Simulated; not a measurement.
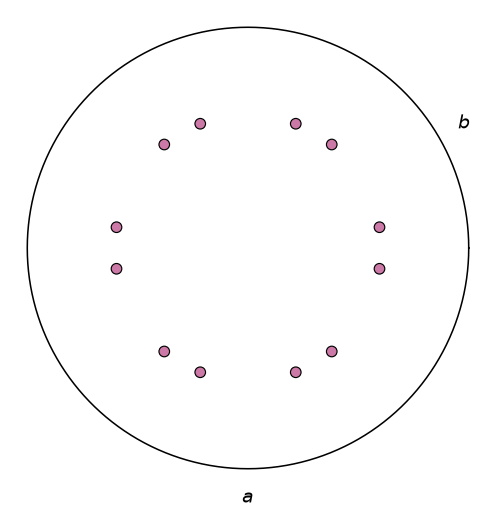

Stereographic projection: filled dots lie in the upper hemisphere, open rings in the lower. The c axis points at the viewer. The poles are all faces of one general form. Computed from the symmetry operations of a computed or model structure of composition CdTe, which need not be its known form.

Question: Name the crystal class.

Answer: 6mm (C6v), order 12, hexagonal system: one sixfold axis, six mirror planes.

Question: Which physical properties does it allow?

Answer: It is not centrosymmetric; polar, so pyroelectricity and piezoelectricity are allowed; it is not chiral.

Cost: the PBE single point behind this (4 atoms in its input) took 10 s of wall time on 2 threads (processor not recorded). The program was a development build.
